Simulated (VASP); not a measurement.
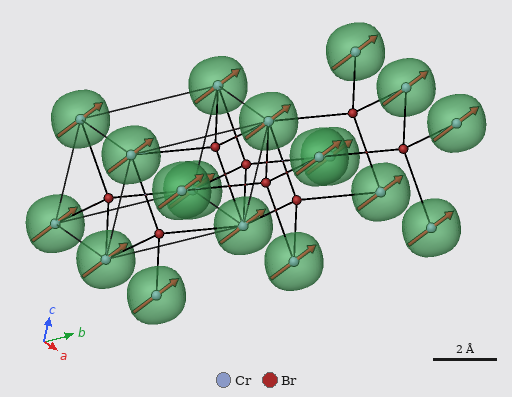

The picture shows: CrBr2. Isosurface of the size of the magnetisation density at 0.2 e/Å³ (green), with the spin moments of the magnetic sites as arrows; seen slightly off an axis.

Space group Fm-3m; a generated structure, not necessarily the stable one; built by placing these elements on a known structure type.

Level of theory: Kohn-Sham DFT of a periodic cell, PBEsol, VASP PAW PBE potentials, recommended in VASP.

Core electrons are frozen (PAW), and the valence fields are smoothed inside the atomic spheres.

Describe the magnetic structure.

Answer. Spin moments: Cr 3.8 μB. There is one magnetic site in the cell.

Cost: the PBEsol single point behind this (3 atoms in its input) took 7.2 min (wall time) on one MPI rank of Intel Xeon 6975P-C (Granite Rapids). Command: `mpirun -np 1 vasp_ncl > vasp.out`. The host was shared, so the time is rough.
